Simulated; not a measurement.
# What a change does: single-point calculation on Si

System: Si (P6/mmm, 3 atoms in the cell).
Method of the first run: DFT, revPBE, plane waves (420 eV) with PAW, scalar-relativistic, no spin polarisation.

Text and figures count atoms from 1; the logs count them from 0 in places.

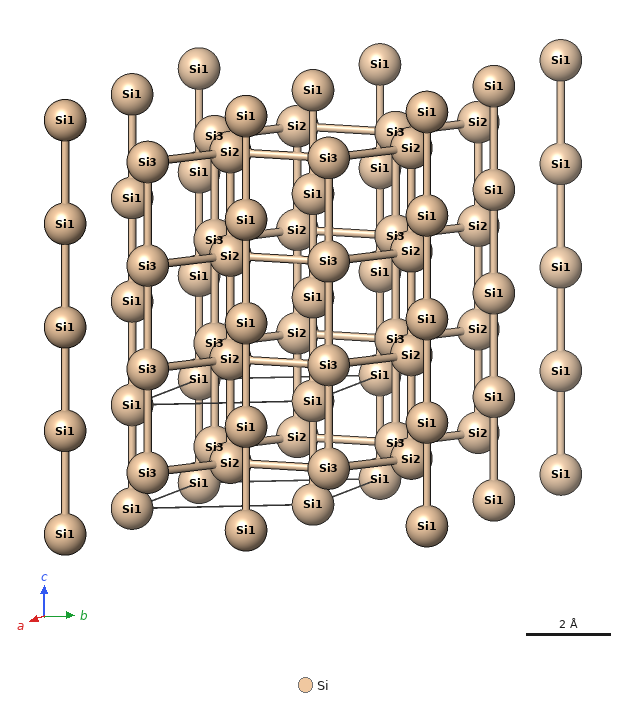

**Figure 1.** The structure (ball-and-stick view of the cell of the calculation, repeated 2 × 2 × 4, seen slightly off an axis; atoms are numbered from 1 in the order of the input). Near neighbours in the crystal (not all of them lie inside the picture): Si has 2 Si at 2.50 Å; Si has 5 Si at 2.50 to 2.52 Å.

**The input, the first run**
```yaml
crystal:
  lattice:
    - [4.3661152503, 0.0, 0.0]
    - [-2.1830576252, 3.7811667226, 0.0]
    - [0.0, 0.0, 2.4997841868]
  atoms:
    - { symbol: Si, position: [1.0, 0.0, 0.0] }
    - { symbol: Si, position: [0.3333333333, 0.6666666667, 0.5] }
    - { symbol: Si, position: [0.6666666667, 0.3333333333, 0.5] }
hamiltonian:
  xc: revpbe
  pseudopotentials:
    kind: paw
    paw:
      Si: "pseudopotentials/Si.paw"
basis:
  ecutwfc: 420
  fft_grid_basis: typed
kpoints:
  mp_grid: { grid: [9, 9, 14], shift: [0, 0, 0] }
magnetization:
  spin_polarized: false
scf:
  occupations: { method: fermi_dirac, width: 0.1 }
  lower_state_search: "off"
output:
  stress: true
  write_density: true
  write_potential: true
  elf: true
  volumetric_format: npy
```

Hardware: 2 threads of an x86-64 CPU, shared host.

**Output, shortened to warnings, some set-up lines, iterations and results (the first run)**
```
Basis set: ecut = 420 eV, 819 PW (Γ)
Symmetry: 24 space group operations
k-points: 96 of 1134
Initial density: superposition of atomic densities (neutral atoms: chi_scale 0, normalization atom), corrected by the library's trained network
[...]
SCF iter   1: F=—  HF=-1912.467516 eV  |F-HF|=—  |Δ(HF+E_count)|=         —  Δρ=3.19e-3  dr2=3.78e-3  ethr=1.77e-3  ⟨swp⟩=5.2  Hψ=6734  notcnv=0
SCF iter   2: F=—  HF=-1912.467474 eV  |F-HF|=—  |Δ(HF+E_count)|=   4.17e-5  Δρ=1.89e-3  dr2=1.24e-3  ethr=3.15e-5  ⟨swp⟩=1.2  Hψ=1796  notcnv=0
SCF iter   3: F=—  HF=-1912.467362 eV  |F-HF|=—  |Δ(HF+E_count)|=   1.13e-4  Δρ=2.56e-4  dr2=8.09e-5  ethr=1.03e-5  ⟨swp⟩=2.0  Hψ=1544  notcnv=0
SCF iter   4: F=—  HF=-1912.467336 eV  |F-HF|=—  |Δ(HF+E_count)|=   2.63e-5  Δρ=5.71e-5  dr2=4.43e-7  ethr=6.74e-7  ⟨swp⟩=2.4  Hψ=1458  notcnv=0
SCF iter   5: F=-1912.467336 eV  HF=-1912.467336 eV  |F-HF|=7.48e-9  |Δ(HF+E_count)|=   6.90e-7  Δρ=6.70e-6  dr2=2.75e-8  ethr=3.69e-9  ⟨swp⟩=2.1  Hψ=1555  notcnv=0
SCF iter   6: F=-1912.467336 eV  HF=-1912.467336 eV  |F-HF|=3.92e-10  |Δ(HF+E_count)|=   4.42e-9  Δρ=1.28e-6  dr2=2.90e-10  ethr=2.29e-10  ⟨swp⟩=5.0  Hψ=5125  notcnv=0
SCF 1 converged in 6 iterations: F = -1912.467336 eV  dr2 = 2.90e-10
SCF converged after 6 iterations
Free energy (F): -1912.467336 eV
Harris-Foulkes:  -1912.467336 eV  (|F-HF|=3.92e-10)
Internal energy: -1912.429040 eV  (E = F + TS)
E sigma→0 (E₀):  -1912.448188 eV
Entropy (-TS):   -0.038296 eV (-12.765 meV/atom)
Fermi energy:    11.407667 eV
--- Per-component energies (eV) ---
  E_band       = 66.987843
  E_kinetic    = 126.650812
  E_local      = 12.849402  (includes V_loc(G=0)·N_el)
  E_nonlocal   = 75.427558
  E_hartree    = 1.294876
  E_xc         = -169.627539
  E_vxc        = -145.203923  (∫ρ·V_xc dr)
  E_paw        = -1543.119943  (= ΣΔE_a)
  E_vpaw       = -5.325762  (= ΣTr[D̂ρ^β])
  E_aug_tail   = 0.000021  (compensation charges beyond the density's cutoff)
  E_ewald      = -415.847330
  E_core_change = -0.056896  (= ΣΔE_core)
  E_smearing   = -0.038296  (= −TS)
  E_closure    = 0.000000  (closes the sum)
  Σ components = -1912.467336   (vs F -1912.467336, Δ=0.00e0)
--- Stress (GPa, compression-positive) ---
        7.539560       0.000000       0.000000
        0.000000       7.539560       0.000000
        0.000000       0.000000      12.430140
  P = ⅓ Tr σ = 9.1698 GPa (91.698 kbar)
```

The input of the second run differs as follows (lines with − go, lines with + come):
```diff
-    - [4.3661152503, 0.0, 0.0]
-    - [-2.1830576252, 3.7811667226, 0.0]
-    - [0.0, 0.0, 2.4997841868]
+    - [4.3018983448, 0.0, 0.0]
+    - [-2.1509491724, 3.7255532511, 0.0]
+    - [0.0, 0.0, 2.4630173138]
```

How does the second run compare with the first run?

With the same functional and potentials, the second run lies 45.8 meV per atom higher. The pressure goes from 9.17 to 15.59 GPa. The volume per atom goes from 13.76 to 13.16 Å³. The cell is scaled evenly with the atoms at fixed fractional positions, so −ΔP/Δ ln V estimates the bulk modulus midway between the two volumes: about 140 GPa. The number of SCF iterations is the same. The plane waves at Γ go from 819 to 747.

**Output, shortened to warnings, some set-up lines, iterations and results (the second run)**
```
Basis set: ecut = 420 eV, 747 PW (Γ)
Symmetry: 24 space group operations
k-points: 96 of 1134
Initial density: superposition of atomic densities (neutral atoms: chi_scale 0, normalization atom), corrected by the library's trained network
[...]
SCF iter   1: F=—  HF=-1912.330579 eV  |F-HF|=—  |Δ(HF+E_count)|=         —  Δρ=3.52e-3  dr2=4.92e-3  ethr=1.77e-3  ⟨swp⟩=5.2  Hψ=6779  notcnv=0
SCF iter   2: F=—  HF=-1912.330259 eV  |F-HF|=—  |Δ(HF+E_count)|=   3.20e-4  Δρ=2.06e-3  dr2=1.54e-3  ethr=4.10e-5  ⟨swp⟩=1.1  Hψ=1755  notcnv=0
SCF iter   3: F=—  HF=-1912.330039 eV  |F-HF|=—  |Δ(HF+E_count)|=   2.20e-4  Δρ=2.58e-4  dr2=7.55e-5  ethr=1.28e-5  ⟨swp⟩=2.1  Hψ=1524  notcnv=0
SCF iter   4: F=—  HF=-1912.330017 eV  |F-HF|=—  |Δ(HF+E_count)|=   2.21e-5  Δρ=5.31e-5  dr2=5.34e-7  ethr=6.29e-7  ⟨swp⟩=2.4  Hψ=1469  notcnv=0
SCF iter   5: F=-1912.330017 eV  HF=-1912.330017 eV  |F-HF|=6.18e-9  |Δ(HF+E_count)|=   2.89e-7  Δρ=5.76e-6  dr2=1.99e-8  ethr=4.45e-9  ⟨swp⟩=2.1  Hψ=1541  notcnv=0
SCF iter   6: F=-1912.330017 eV  HF=-1912.330017 eV  |F-HF|=2.30e-10  |Δ(HF+E_count)|=   3.03e-9  Δρ=9.33e-7  dr2=1.31e-10  ethr=1.65e-10  ⟨swp⟩=4.9  Hψ=5127  notcnv=0
SCF 1 converged in 6 iterations: F = -1912.330017 eV  dr2 = 1.31e-10
SCF converged after 6 iterations
Free energy (F): -1912.330017 eV
Harris-Foulkes:  -1912.330017 eV  (|F-HF|=2.30e-10)
Internal energy: -1912.291889 eV  (E = F + TS)
E sigma→0 (E₀):  -1912.310953 eV
Entropy (-TS):   -0.038128 eV (-12.709 meV/atom)
Fermi energy:    12.053365 eV
--- Per-component energies (eV) ---
  E_band       = 72.785928
  E_kinetic    = 129.754730
  E_local      = 17.277048  (includes V_loc(G=0)·N_el)
  E_nonlocal   = 75.851702
  E_hartree    = 1.130427
  E_xc         = -170.851949
  E_vxc        = -146.839455  (∫ρ·V_xc dr)
  E_paw        = -1543.342051  (= ΣΔE_a)
  E_vpaw       = -5.518963  (= ΣTr[D̂ρ^β])
  E_aug_tail   = 0.000022  (compensation charges beyond the density's cutoff)
  E_ewald      = -422.054922
  E_core_change = -0.056896  (= ΣΔE_core)
  E_smearing   = -0.038128  (= −TS)
  E_closure    = 0.000000  (closes the sum)
  Σ components = -1912.330017   (vs F -1912.330017, Δ=0.00e0)
--- Stress (GPa, compression-positive) ---
       13.406175       0.000000      -0.000000
        0.000000      13.406175      -0.000000
       -0.000000      -0.000000      19.958955
  P = ⅓ Tr σ = 15.5904 GPa (155.904 kbar)
```

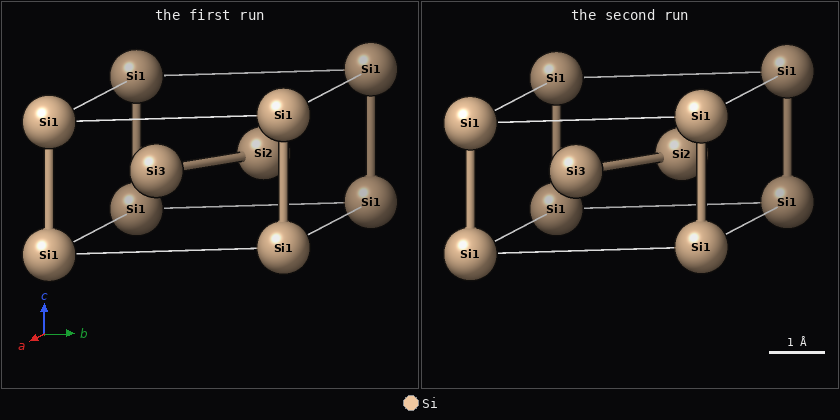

**Figure 2.** The two input geometries at one scale (ball-and-stick view of the cell of the calculation, seen slightly off an axis). The atoms keep their places relative to the cell (all moves are under 0.005 Å). The volume changes by −4.3 %, with a = b 4.366 → 4.302 Å (−1.5 %), c 2.500 → 2.463 Å (−1.5 %). Among the contacts that change: Si2–Si3 2.521 → 2.484 Å, Si1–Si1 2.500 → 2.463 Å.

**The two runs side by side**

```csv
quantity,the first run,the second run
outcome,converged,converged
free energy per atom (eV),−637.4891,−637.4433
"energy per atom, smearing taken to zero (eV)",−637.4827,−637.4370
pressure (GPa),9.17,15.59
volume per atom (Å³),13.76,13.16
SCF iterations,6,6
irreducible k-points,96,96
plane waves at Γ,819,747
wall time (shared host),1.4 s,1.4 s
```

For the first run: The cell is under a pressure of 9.2 GPa at this level, so it is not at its volume of zero pressure. For the second run: The cell is under a pressure of 15.6 GPa at this level, so it is not at its volume of zero pressure.
